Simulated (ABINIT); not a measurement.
**Geometry relaxation of AlCu (part 2 of 3)**

AlCu (2 atoms in the cell); Kohn-Sham DFT of a periodic cell, PBE, JTH PAW PBE v2.0, no spin polarisation (ABINIT 10.8.3); cutoff 544.23 eV, 10×10×10 k-mesh, fermi-dirac of 0.05 eV. The structure was made by swapping elements on the sites of another compound; it need not be a known phase.

Geometry of the input (Å; fractional positions):
```
0.0000  2.2568  2.2568
2.2568  0.0000  2.2568
2.2568  2.2568  0.0000
Al 0.7500  0.7500  0.7500
Cu 0.0000  0.0000  0.0000
```

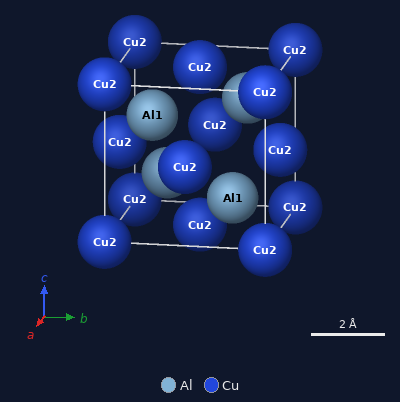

*The starting structure (spheres-only view of the cell 4 times as large as that of the calculation, set on its symmetry axes, seen slightly off an axis; atoms are numbered from 1 in the order of the input).*

## Log, continued
```
--- !BeginCycle
iteration_state: {dtset: 1, itime: 2, icycle: 1, }
solver: {iscf: 17, nstep: 100, nline: 4, wfoptalg: 10, }
tolerances: {tolvrs: 1.00E-09, }
...

     iter   Etot(hartree)      deltaE(h)  residm     nres2
 ETOT  1  -217.98716073339    -2.180E+02 5.518E+00 3.959E+03
 ETOT  2  -211.41755227679     6.570E+00 5.354E-01 1.293E+03
 ETOT  3  -200.47601532386     1.094E+01 3.746E+00 2.099E+02
 ETOT  4  -200.85660646662    -3.806E-01 5.192E-01 6.313E+02
 ETOT  5  -200.47716805496     3.794E-01 3.061E-01 3.325E+02
 ETOT  6  -200.00830674314     4.689E-01 9.391E-02 8.808E+00
 ETOT  7  -199.99719632890     1.111E-02 3.210E-02 3.041E+00
 ETOT  8  -199.99997677830    -2.780E-03 5.955E-03 8.234E-01
 ETOT  9  -200.01683548235    -1.686E-02 7.284E-03 7.384E+00
 ETOT 10  -199.99874620273     1.809E-02 7.968E-03 3.946E-01
 ETOT 11  -199.99893624709    -1.900E-04 5.802E-03 4.255E-01
 ETOT 12  -199.99882888084     1.074E-04 3.677E-04 3.768E-01
 ETOT 13  -199.99948013050    -6.512E-04 3.307E-04 6.504E-01
 ETOT 14  -199.99812902557     1.351E-03 3.984E-04 1.204E-01
 ETOT 15  -199.99786050600     2.685E-04 2.240E-04 5.701E-03
 ETOT 16  -199.99787751283    -1.701E-05 6.154E-05 2.030E-03
 ETOT 17  -199.99787835866    -8.458E-07 3.133E-05 7.578E-04
 ETOT 18  -199.99787686104     1.498E-06 1.413E-05 1.328E-04
 ETOT 19  -199.99787654240     3.186E-07 7.854E-06 8.622E-06
 ETOT 20  -199.99787652873     1.367E-08 1.105E-05 2.873E-06
 ETOT 21  -199.99787653455    -5.821E-09 7.491E-06 4.138E-06
 ETOT 22  -199.99787652384     1.071E-08 1.404E-05 1.065E-07
 ETOT 23  -199.99787652367     1.630E-10 9.693E-06 9.100E-09
 ETOT 24  -199.99787652365     1.990E-11 1.763E-05 1.860E-10

 At SCF step   24       nres2   =  1.86E-10 < tolvrs=  1.00E-09 =>converged.

 Cartesian components of stress tensor (hartree/bohr^3)
  sigma(1 1)= -8.99353024E-04  sigma(3 2)=  0.00000000E+00
  sigma(2 2)= -8.99353024E-04  sigma(3 1)=  0.00000000E+00
  sigma(3 3)= -8.99353024E-04  sigma(2 1)=  0.00000000E+00

--- !ResultsGS
iteration_state: {dtset: 1, itime: 2, icycle: 1, }
comment   : Summary of ground state results
lattice_vectors:
- [  0.0000000,   4.7676580,   4.7676580, ]
- [  4.7676580,   0.0000000,   4.7676580, ]
- [  4.7676580,   4.7676580,   0.0000000, ]
lattice_lengths: [   6.74249,    6.74249,    6.74249, ]
lattice_angles: [ 60.000,  60.000,  60.000, ] # degrees, (23, 13, 12)
lattice_volume:   2.1674310E+02
convergence: {deltae:  1.990E-11, res2:  1.860E-10, residm:  1.763E-05, diffor: null, }
etotal    :  -1.99997877E+02
entropy   :   0.00000000E+00
fermie    :   2.42247381E-01
cartesian_stress_tensor: # hartree/bohr^3
- [ -8.99353024E-04,   0.00000000E+00,   0.00000000E+00, ]
- [  0.00000000E+00,  -8.99353024E-04,   0.00000000E+00, ]
- [  0.00000000E+00,   0.00000000E+00,  -8.99353024E-04, ]
pressure_GPa:   2.6460E+01
xred      :
- [  7.5000E-01,   7.5000E-01,   7.5000E-01, Al]
- [  0.0000E+00,   0.0000E+00,   0.0000E+00, Cu]
cartesian_forces: # hartree/bohr
- [ -0.00000000E+00,  -0.00000000E+00,  -0.00000000E+00, ]
- [ -0.00000000E+00,  -0.00000000E+00,  -0.00000000E+00, ]
force_length_stats: {min:   0.00000000E+00, max:   0.00000000E+00, mean:   0.00000000E+00, }
...

 Integrated electronic density in atomic spheres:
 ------------------------------------------------
 Atom  Sphere_radius  Integrated_density
    1        1.90363          0.88660476
    2        2.00090         17.55204187

---OUTPUT-----------------------------------------------------------------------

 Cartesian coordinates (xcart) [bohr]
  7.15148698584742E+00  7.15148698584742E+00  7.15148698584742E+00
  0.00000000000000E+00  0.00000000000000E+00  0.00000000000000E+00
 Reduced coordinates (xred)
  7.50000000000000E-01  7.50000000000000E-01  7.50000000000000E-01
  0.00000000000000E+00  0.00000000000000E+00  0.00000000000000E+00
 Cartesian forces (fcart) [Ha/bohr]; max,rms= 0.00000E+00 0.00000E+00 (free atoms)
 -0.00000000000000E+00 -0.00000000000000E+00 -0.00000000000000E+00
 -0.00000000000000E+00 -0.00000000000000E+00 -0.00000000000000E+00
 Gradient of E wrt nuclear positions in reduced coordinates (gred)
  0.00000000000000E+00  0.00000000000000E+00  0.00000000000000E+00
  0.00000000000000E+00  0.00000000000000E+00  0.00000000000000E+00
 Scale of Primitive Cell (acell) [bohr]
  6.74248659101340E+00  6.74248659101340E+00  6.74248659101340E+00
 Real space primitive translations (rprimd) [bohr]
  0.00000000000000E+00  4.76765799056495E+00  4.76765799056495E+00
  4.76765799056494E+00  0.00000000000000E+00  4.76765799056494E+00
  4.76765799056495E+00  4.76765799056495E+00  0.00000000000000E+00
 Unitary Cell Volume (ucvol) [Bohr^3]=  2.16743097916393E+02
 Angles (23,13,12)= [degrees]
  6.00000000000000E+01  6.00000000000000E+01  6.00000000000000E+01
 Lengths [Bohr]
  6.74248659101340E+00  6.74248659101340E+00  6.74248659101340E+00
 Stress tensor in cartesian coordinates (strten) [Ha/bohr^3]
 -8.99353023799265E-04  0.00000000000000E+00  0.00000000000000E+00
  0.00000000000000E+00 -8.99353023799263E-04  0.00000000000000E+00
  0.00000000000000E+00  0.00000000000000E+00 -8.99353023799267E-04
 Total energy (etotal) [Ha]= -1.99997876523652E+02

 Difference of energy with previous step (new-old):
           Absolute (Ha)=-1.27819E-01
           Relative     =-6.39308E-04

--- Iteration: ( 3/60) Internal Cycle: (1/1)
--------------------------------------------------------------------------------

---SELF-CONSISTENT-FIELD CONVERGENCE--------------------------------------------

--- !BeginCycle
iteration_state: {dtset: 1, itime: 3, icycle: 1, }
solver: {iscf: 17, nstep: 100, nline: 4, wfoptalg: 10, }
tolerances: {tolvrs: 1.00E-09, }
...

     iter   Etot(hartree)      deltaE(h)  residm     nres2
 ETOT  1  -205.01506608956    -2.050E+02 3.986E-01 2.122E+03
 ETOT  2  -212.76413857582    -7.749E+00 4.806E-01 1.231E+03
 ETOT  3  -201.73594266293     1.103E+01 3.111E+00 3.602E+02
 ETOT  4  -201.04281329574     6.931E-01 8.407E-01 6.478E+02
 ETOT  5  -200.21927175868     8.235E-01 6.201E-01 8.483E+01
 ETOT  6  -200.18139222008     3.788E-02 4.972E-01 6.549E+01
 ETOT  7  -200.04622285673     1.352E-01 1.208E-01 6.227E+00
 ETOT  8  -200.09772397037    -5.150E-02 8.713E-02 2.370E+01
 ETOT  9  -200.03344918729     6.427E-02 2.212E-02 4.513E+00
 ETOT 10  -200.03230481541     1.144E-03 2.400E-02 4.301E+00
 ETOT 11  -200.02832823085     3.977E-03 2.051E-03 3.144E+00
 ETOT 12  -200.02322273898     5.105E-03 9.732E-04 1.843E+00
 ETOT 13  -200.01702397913     6.199E-03 7.856E-03 1.218E-01
 ETOT 14  -200.01690635470     1.176E-04 7.330E-03 3.461E-02
 ETOT 15  -200.01682341809     8.294E-05 4.402E-03 5.985E-04
 ETOT 16  -200.01685536028    -3.194E-05 4.629E-04 1.277E-02
 ETOT 17  -200.01683034409     2.502E-05 1.851E-04 1.257E-04
 ETOT 18  -200.01683166700    -1.323E-06 3.322E-05 8.597E-05
 ETOT 19  -200.01683133340     3.336E-07 1.558E-05 5.833E-06
 ETOT 20  -200.01683132993     3.471E-09 1.180E-05 1.001E-06
 ETOT 21  -200.01683132567     4.260E-09 7.124E-06 8.937E-08
 ETOT 22  -200.01683132566     1.762E-11 6.618E-06 7.870E-08
 ETOT 23  -200.01683132538     2.755E-10 3.603E-06 1.990E-09
 ETOT 24  -200.01683132539    -9.436E-12 3.715E-06 6.108E-11

 At SCF step   24       nres2   =  6.11E-11 < tolvrs=  1.00E-09 =>converged.

 Cartesian components of stress tensor (hartree/bohr^3)
  sigma(1 1)= -2.59515088E-04  sigma(3 2)=  0.00000000E+00
  sigma(2 2)= -2.59515088E-04  sigma(3 1)=  0.00000000E+00
  sigma(3 3)= -2.59515088E-04  sigma(2 1)=  0.00000000E+00

--- !ResultsGS
iteration_state: {dtset: 1, itime: 3, icycle: 1, }
comment   : Summary of ground state results
lattice_vectors:
- [  0.0000000,   5.0039487,   5.0039487, ]
- [  5.0039487,   0.0000000,   5.0039487, ]
- [  5.0039487,   5.0039487,   0.0000000, ]
lattice_lengths: [   7.07665,    7.07665,    7.07665, ]
lattice_angles: [ 60.000,  60.000,  60.000, ] # degrees, (23, 13, 12)
lattice_volume:   2.5059277E+02
convergence: {deltae: -9.436E-12, res2:  6.108E-11, residm:  3.715E-06, diffor: null, }
etotal    :  -2.00016831E+02
entropy   :   0.00000000E+00
fermie    :   1.88768893E-01
cartesian_stress_tensor: # hartree/bohr^3
- [ -2.59515088E-04,   0.00000000E+00,   0.00000000E+00, ]
- [  0.00000000E+00,  -2.59515088E-04,   0.00000000E+00, ]
- [  0.00000000E+00,   0.00000000E+00,  -2.59515088E-04, ]
pressure_GPa:   7.6352E+00
xred      :
- [  7.5000E-01,   7.5000E-01,   7.5000E-01, Al]
- [  0.0000E+00,   0.0000E+00,   0.0000E+00, Cu]
cartesian_forces: # hartree/bohr
- [  2.15241634E-27,   2.15241634E-27,  -6.45724903E-27, ]
- [ -2.15241634E-27,  -2.15241634E-27,   6.45724903E-27, ]
force_length_stats: {min:   7.13875741E-27, max:   7.13875741E-27, mean:   7.13875741E-27, }
...

 Integrated electronic density in atomic spheres:
 ------------------------------------------------
 Atom  Sphere_radius  Integrated_density
    1        1.90363          0.80304681
    2        2.00090         17.46459330

---OUTPUT-----------------------------------------------------------------------

 Cartesian coordinates (xcart) [bohr]
  7.50592299597842E+00  7.50592299597842E+00  7.50592299597842E+00
  0.00000000000000E+00  0.00000000000000E+00  0.00000000000000E+00
 Reduced coordinates (xred)
  7.50000000000000E-01  7.50000000000000E-01  7.50000000000000E-01
  0.00000000000000E+00  0.00000000000000E+00  0.00000000000000E+00
 Cartesian forces (fcart) [Ha/bohr]; max,rms= 6.45725E-27 4.12156E-27 (free atoms)
  2.15241634474300E-27  2.15241634474300E-27 -6.45724903422901E-27
 -2.15241634474300E-27 -2.15241634474300E-27  6.45724903422901E-27
 Gradient of E wrt nuclear positions in reduced coordinates (gred)
  2.15411617852351E-26  2.15411617852351E-26 -2.15411617852351E-26
 -2.15411617852351E-26 -2.15411617852351E-26  2.15411617852351E-26
 Scale of Primitive Cell (acell) [bohr]
  7.07665206602719E+00  7.07665206602719E+00  7.07665206602719E+00
 Real space primitive translations (rprimd) [bohr]
  0.00000000000000E+00  5.00394866398562E+00  5.00394866398562E+00
  5.00394866398562E+00  0.00000000000000E+00  5.00394866398562E+00
  5.00394866398562E+00  5.00394866398562E+00  0.00000000000000E+00
 Unitary Cell Volume (ucvol) [Bohr^3]=  2.50592767479395E+02
 Angles (23,13,12)= [degrees]
  6.00000000000000E+01  6.00000000000000E+01  6.00000000000000E+01
 Lengths [Bohr]
  7.07665206602719E+00  7.07665206602719E+00  7.07665206602719E+00
 Stress tensor in cartesian coordinates (strten) [Ha/bohr^3]
 -2.59515088044011E-04  0.00000000000000E+00  0.00000000000000E+00
  0.00000000000000E+00 -2.59515088044013E-04  0.00000000000000E+00
  0.00000000000000E+00  0.00000000000000E+00 -2.59515088044017E-04
 Total energy (etotal) [Ha]= -2.00016831325389E+02

 Difference of energy with previous step (new-old):
           Absolute (Ha)=-1.89548E-02
           Relative     =-9.47705E-05

--- Iteration: ( 4/60) Internal Cycle: (1/1)
--------------------------------------------------------------------------------

---SELF-CONSISTENT-FIELD CONVERGENCE--------------------------------------------

--- !BeginCycle
iteration_state: {dtset: 1, itime: 4, icycle: 1, }
solver: {iscf: 17, nstep: 100, nline: 4, wfoptalg: 10, }
tolerances: {tolvrs: 1.00E-09, }
...

     iter   Etot(hartree)      deltaE(h)  residm     nres2
 ETOT  1  -201.24283439356    -2.012E+02 5.468E-02 8.675E+02
 ETOT  2  -207.44038513580    -6.198E+00 2.565E-01 7.500E+02
 ETOT  3  -201.11261167767     6.328E+00 1.426E+00 2.143E+02
 ETOT  4  -200.01339583962     1.099E+00 1.666E-01 3.583E+00
 ETOT  5  -200.23896901437    -2.256E-01 2.630E-01 6.300E+01
 ETOT  6  -200.12666193471     1.123E-01 1.635E-01 2.820E+01
 ETOT  7  -200.09883090629     2.783E-02 3.754E-02 2.145E+01
 ETOT  8  -200.01775123178     8.108E-02 5.964E-02 2.815E-01
 ETOT  9  -200.02039633471    -2.645E-03 1.336E-02 3.055E-01
 ETOT 10  -200.02043705685    -4.072E-05 7.431E-03 3.708E-01
 ETOT 11  -200.02001632219     4.207E-04 1.574E-03 1.424E-01
 ETOT 12  -200.01982911459     1.872E-04 2.196E-04 2.605E-02
 ETOT 13  -200.01979199203     3.712E-05 3.973E-05 1.654E-02
 ETOT 14  -200.01976311085     2.888E-05 1.305E-04 2.047E-02
 ETOT 15  -200.01975382753     9.283E-06 9.803E-05 1.077E-02
 ETOT 16  -200.01972518071     2.865E-05 1.706E-05 7.844E-05
 ETOT 17  -200.01972602299    -8.423E-07 7.784E-05 1.593E-05
 ETOT 18  -200.01972599291     3.008E-08 1.999E-04 2.640E-06
 ETOT 19  -200.01972598199     1.092E-08 1.954E-03 1.058E-06
 ETOT 20  -200.01972597724     4.751E-09 4.114E-05 9.629E-09
 ETOT 21  -200.01972597757    -3.330E-10 7.292E-05 2.832E-09
 ETOT 22  -200.01972597757    -6.537E-13 2.029E-05 1.463E-09
 ETOT 23  -200.01972597756     9.209E-12 6.007E-05 9.827E-11

 At SCF step   23       nres2   =  9.83E-11 < tolvrs=  1.00E-09 =>converged.

 Cartesian components of stress tensor (hartree/bohr^3)
  sigma(1 1)= -7.00124275E-05  sigma(3 2)=  0.00000000E+00
  sigma(2 2)= -7.00124275E-05  sigma(3 1)=  0.00000000E+00
  sigma(3 3)= -7.00124275E-05  sigma(2 1)=  0.00000000E+00

--- !ResultsGS
iteration_state: {dtset: 1, itime: 4, icycle: 1, }
comment   : Summary of ground state results
lattice_vectors:
- [  0.0000000,   5.1222479,   5.1222479, ]
- [  5.1222479,   0.0000000,   5.1222479, ]
- [  5.1222479,   5.1222479,   0.0000000, ]
lattice_lengths: [   7.24395,    7.24395,    7.24395, ]
lattice_angles: [ 60.000,  60.000,  60.000, ] # degrees, (23, 13, 12)
lattice_volume:   2.6878918E+02
convergence: {deltae:  9.209E-12, res2:  9.827E-11, residm:  6.007E-05, diffor: null, }
etotal    :  -2.00019726E+02
entropy   :   0.00000000E+00
fermie    :   1.65832245E-01
cartesian_stress_tensor: # hartree/bohr^3
- [ -7.00124275E-05,   0.00000000E+00,   0.00000000E+00, ]
- [  0.00000000E+00,  -7.00124275E-05,   0.00000000E+00, ]
- [  0.00000000E+00,   0.00000000E+00,  -7.00124275E-05, ]
pressure_GPa:   2.0598E+00
xred      :
- [  7.5000E-01,   7.5000E-01,   7.5000E-01, Al]
- [  1.3788E-26,   1.3788E-26,  -1.3788E-26, Cu]
cartesian_forces: # hartree/bohr
- [ -0.00000000E+00,  -0.00000000E+00,  -0.00000000E+00, ]
- [ -0.00000000E+00,  -0.00000000E+00,  -0.00000000E+00, ]
force_length_stats: {min:   0.00000000E+00, max:   0.00000000E+00, mean:   0.00000000E+00, }
...

 Integrated electronic density in atomic spheres:
 ------------------------------------------------
 Atom  Sphere_radius  Integrated_density
    1        1.90363          0.76256427
    2        2.00090         17.43062302

---OUTPUT-----------------------------------------------------------------------

 Cartesian coordinates (xcart) [bohr]
  7.68337191258042E+00  7.68337191258042E+00  7.68337191258042E+00
  9.65790066642760E-42  4.40962117256743E-41  1.41255336121564E-25
 Reduced coordinates (xred)
  7.50000000000000E-01  7.50000000000000E-01  7.50000000000000E-01
  1.37884126001644E-26  1.37884126001644E-26 -1.37884126001644E-26
 Cartesian forces (fcart) [Ha/bohr]; max,rms= 0.00000E+00 0.00000E+00 (free atoms)
 -0.00000000000000E+00 -0.00000000000000E+00 -0.00000000000000E+00
 -0.00000000000000E+00 -0.00000000000000E+00 -0.00000000000000E+00
 Gradient of E wrt nuclear positions in reduced coordinates (gred)
  0.00000000000000E+00  0.00000000000000E+00  0.00000000000000E+00
  0.00000000000000E+00  0.00000000000000E+00  0.00000000000000E+00
 Scale of Primitive Cell (acell) [bohr]
  7.24395250901850E+00  7.24395250901850E+00  7.24395250901849E+00
 Real space primitive translations (rprimd) [bohr]
  0.00000000000000E+00  5.12224794172028E+00  5.12224794172028E+00
  5.12224794172028E+00  0.00000000000000E+00  5.12224794172028E+00
  5.12224794172028E+00  5.12224794172028E+00  0.00000000000000E+00
 Unitary Cell Volume (ucvol) [Bohr^3]=  2.68789181918905E+02
 Angles (23,13,12)= [degrees]
  6.00000000000000E+01  6.00000000000000E+01  6.00000000000000E+01
 Lengths [Bohr]
  7.24395250901850E+00  7.24395250901850E+00  7.24395250901849E+00
 Stress tensor in cartesian coordinates (strten) [Ha/bohr^3]
 -7.00124275344240E-05  0.00000000000000E+00  0.00000000000000E+00
  0.00000000000000E+00 -7.00124275344223E-05  0.00000000000000E+00
  0.00000000000000E+00  0.00000000000000E+00 -7.00124275344240E-05
 Total energy (etotal) [Ha]= -2.00019725977560E+02

 Difference of energy with previous step (new-old):
           Absolute (Ha)=-2.89465E-03
           Relative     =-1.44719E-05

--- Iteration: ( 5/60) Internal Cycle: (1/1)
--------------------------------------------------------------------------------

---SELF-CONSISTENT-FIELD CONVERGENCE--------------------------------------------
```

The PBE cell relaxation behind this (2 atoms in its input) took 4.2 min (wall time) on one thread of Arm Neoverse V1. Command: `abinit run.abi > log 2>&1`. The host was shared, so the time is rough.
